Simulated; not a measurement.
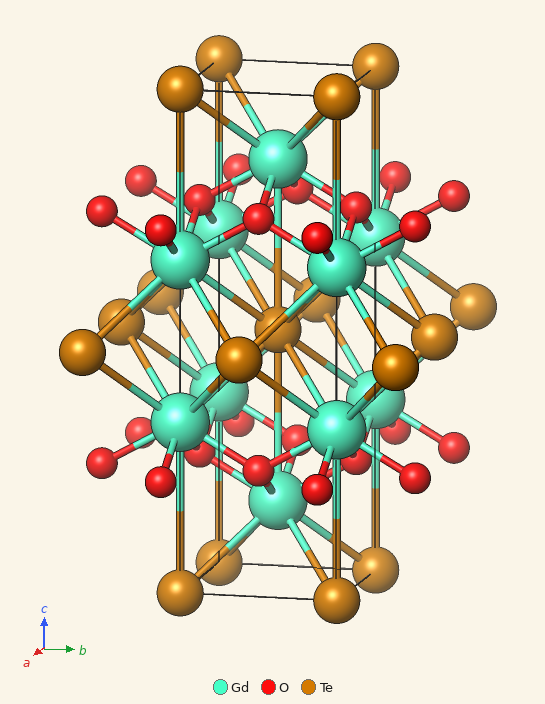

Ball-and-stick representation of a periodic structure, projected slightly off an axis. The conventional unit cell is outlined; an atom on or near a face, edge or corner is repeated at each equivalent position. Some neighbours outside the box are added.

Gd₂TeO₂, space group I4/mmm (No. 139), a = 3.96 Å, b = 3.96 Å, c = 12.61 Å, α = 90.00°, β = 90.00°, γ = 90.00°.

Level of theory and settings: unnamed code, DFT r2SCAN, scalar-relativistic, plane waves, PAW, a 500 eV plane-wave basis, k-points about 0.28 Å⁻¹ apart, Gaussian smearing of 0.05 eV, collinear spins. The state is ferromagnetic, in a cell of 5 atoms.

> Classify it as metallic or gapped, with the value.

A semiconductor at this level, with a gap of 1.45 eV on the k-mesh (the true edges may lie between mesh points, so the gap can be somewhat smaller).

> What is the pressure at this volume?

The computed pressure is 0.0 GPa, close to zero.

Starting structure: a structure type known for this compound. Earlier steps of the study may have refined or changed the cell and positions. It went into a calculation with the program.

The r2SCAN single point behind this (5 atoms in its input) needed 30 s of wall time on 4 threads of Arm Neoverse V2, with a peak memory of 0.98 GiB. Launch command: `dft run input.yaml --threads 4 --pin off --max-ram 8192MiB --backend cpu --events-out ev --progress --plain --runs-dir out`. The host was shared, so the time is rough. The program was a development build.
